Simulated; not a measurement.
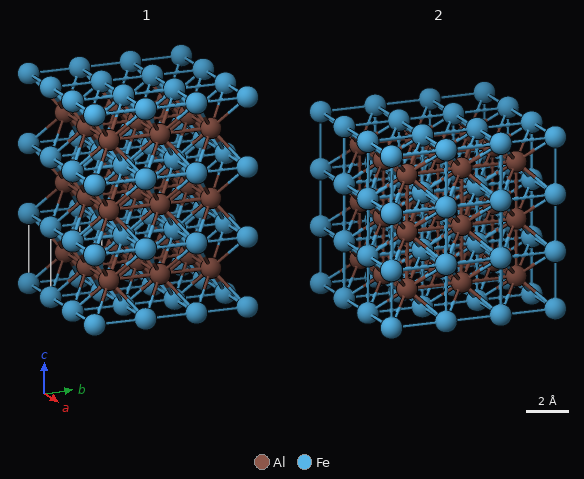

Two geometries of crystalline AlFe (built on the CuAu (L1_0)_123 type), drawn at one scale. One is the start of a relaxation, the other its converged end. Style: ball-and-stick. Shown: the cell of the calculation, repeated 3 × 3 × 3 with one cell outlined, slightly off an axis.

Method: DFT PBE, scalar-relativistic, plane waves, PAW. Set-up: plane-wave cutoff 420 eV; k-point mesh 20 × 20 × 16; occupations gaussian; smearing width 0.1 eV; collinear spin; cell and atoms relaxed; force threshold 0.01 eV/Å; at most 80 steps.

**Which one is relaxed?**

Structure 2 is the relaxed one. Case: CuAu (L1_0) type (P4/mmm, No. 123). After 8 accepted moves (11 points after the start) the energy has fallen by 54.7 meV per atom. All forces vanish by symmetry, so only the cell relaxes. The pressure goes from −1.54 to 0.02 GPa. The line search rejected the trial step at point 6 of the run, counted from 0. At 2 points the geometry stayed and the basis and grid were re-selected for the new cell (energy shift of 1.6 meV per atom at most each time). No atom moves by more than 0.005 Å relative to the cell. Cell: a = b 2.680 → 2.875 Å (+7.3 %), c 3.513 → 2.873 Å (−18.2 %). Volume −5.9 %. Near-neighbour distances that change, for instance: Fe–Fe 3.513 → 2.873 Å, Al–Al 3.513 → 2.873 Å, Fe–Fe 2.680 → 2.875 Å, Al–Al 2.680 → 2.875 Å. The space group (tolerance 0.01 Å) goes from P4/mmm (No. 123) to Pm-3m (No. 221).

Timing: the PBE cell relaxation behind this (2 atoms in its input) took 3.7 min of wall time on one thread of Intel Xeon 6975P-C (Granite Rapids), with a peak memory of 0.69 GiB. The command was `dft run input.yaml --threads 1 --pin off --max-ram 2560MiB --backend cpu --events-out ev --progress --plain --runs-dir out`. The host was shared with other jobs. The program was a development build.
